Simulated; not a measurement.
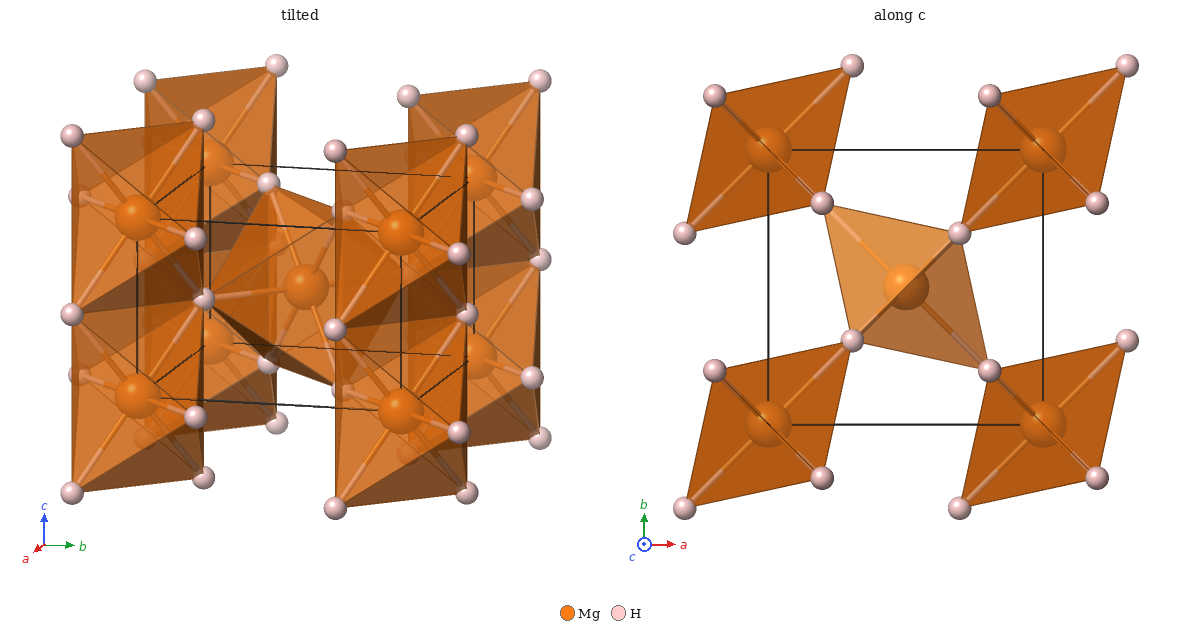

View slightly off an axis and along the c axis, drawn as a polyhedral model. One conventional unit cell is framed, with atoms on its boundary repeated. A few atoms beyond the faces are included.

MgH2, space group P4_2/mnm (No. 136), a = 4.485 Å, b = 4.485 Å, c = 2.996 Å, α = 90.00°, β = 90.00°, γ = 90.00°. The cell started as a structure type filled with these elements by a generator (whether the compound takes this form wasn't checked). Earlier steps of the study may have refined or changed the cell and positions. The program was used for an electronic-structure calculation on it.

This one geometry was computed with an electronic-structure code (DFT, plane waves, PAW) at four levels of theory: HSE06, PBE0, PBE and r2SCAN. It was relaxed beforehand with r2SCAN.

> How does the band gap change with the level of theory?

PBE: a gap of 3.76 eV, indirect; r2SCAN: a gap of 4.38 eV, indirect; HSE06: a gap of 4.84 eV, indirect; PBE0: a gap of 5.57 eV, indirect.

> Collect the results in a table.

| level | cutoff (eV) | k-mesh of the run's cell | gap (eV) | pressure (GPa) |
| --- | --- | --- | --- | --- |
| HSE06 | 420 | 4×4×6 | 4.84 | 0.1 |
| PBE0 | 420 | 4×4×6 | 5.57 | 0.1 |
| PBE | 420 | 6×6×8 | 3.76 | 1.0 |
| r2SCAN | 500 | 6×6×8 | 4.38 | 0.0 |

Gaps are taken on the k-mesh, the band path or extra points of each run.

Timing: 4 timed runs behind this (inputs of 6 atoms) took 1.6 to 75 s of wall time each, on 2 threads of AMD EPYC 7R13 (Zen 3), plus one NVIDIA H100 GPU for 2 of the runs. Among them: PBE band structure, 1.6 s on 2 threads; HSE06 single point, 75 s on one NVIDIA H100 GPU, with 2 threads. Each time covers all that its run computed. The hosts were shared with other jobs. The program was a development build.
